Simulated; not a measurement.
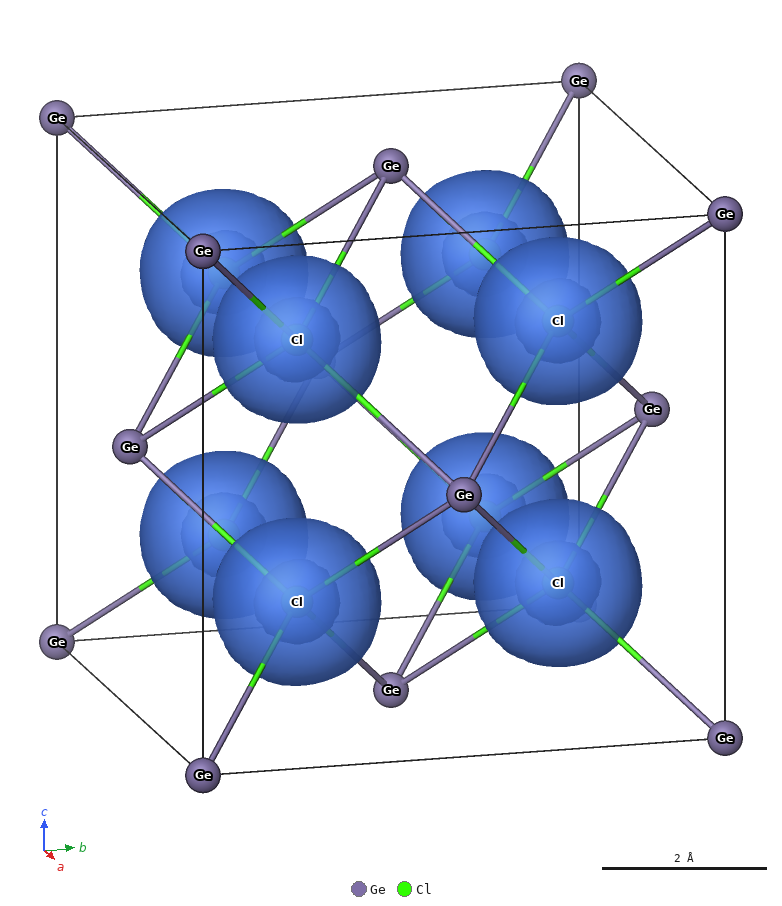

GeCl2. Isosurface of the electron localisation function at 0.8 (blue), seen slightly off an axis. Only the valence region is drawn (cores and ρ < 0.01 e/Å³ removed). Sticks mark near contacts.

Space group Fm-3m; a structure generated by program, which may or may not match a known phase.

All numbers below come from DFT PBE, scalar-relativistic, plane waves, PAW.

In a PAW calculation such maps are meaningful between the atoms, not at the nuclei.

### What do the ELF domains correspond to?

At this value the surface marks out eight regions wrapped around Cl (the valence shell of each), counted in one cell of 12 atoms. Any copies at cell faces, edges or corners count once. Profiles from the grid: Ge–Cl (2.87 Å): the ELF peaks at about 0.90 in the valence shell of Cl, 0.8 Å from its nucleus, and drops to about 0.25 between the two atoms.

### Metal or insulator at this level of theory?

It is gapped, with a Kohn–Sham gap of 2.7 eV at the computed k-points (the band edges may lie off the mesh, which would make the gap smaller).

Cost: the PBE cell relaxation behind this (3 atoms in its input) took 6.5 s (wall time) on one thread of Arm Neoverse V1, with a peak memory of 0.32 GiB. Launch command: `dft run input.yaml --threads 1 --pin off --max-ram 2048MiB --backend cpu --events-out ev --progress --plain --runs-dir out`. The host was shared, and the program was a development build.
